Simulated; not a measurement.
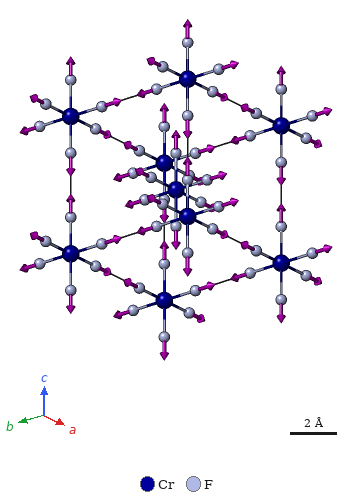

One vibrational mode of crystalline CrF6 (a generated structure) at the zone centre. The purple arrows give the relative displacements of the atoms. The picture is a ball-and-stick view of the conventional cell (2 times the calculation's cell), seen from a free direction. Lengths and directions refer to the drawn axes.

Computed with an electronic-structure code, DFT PBE, scalar-relativistic, plane waves, PAW. (plane-wave cutoff 420 eV; k-point mesh 6 × 6 × 6; occupations fixed; no spin polarisation)

Frequencies are those without the non-analytic (LO–TO) term.

Question: What mode is this, and where does it lie in the spectrum?

Answer: This is the A₁g mode at 666 cm⁻¹, optical level 6 of 7, counted from below (1 lower level is imaginary, so the structure is unstable), Raman-active by symmetry. The Cr atoms stay at rest; atoms of one kind move against one another, with no net shift of their sublattice; of the bonds it mainly stretches Cr–F, all in phase.

Run time: the PBE phonon run behind this took 8.2 min (wall time) on one thread of Intel Xeon Platinum 8488C (Sapphire Rapids), with a peak memory of 1.5 GiB. The host was shared, and the program was a development build.
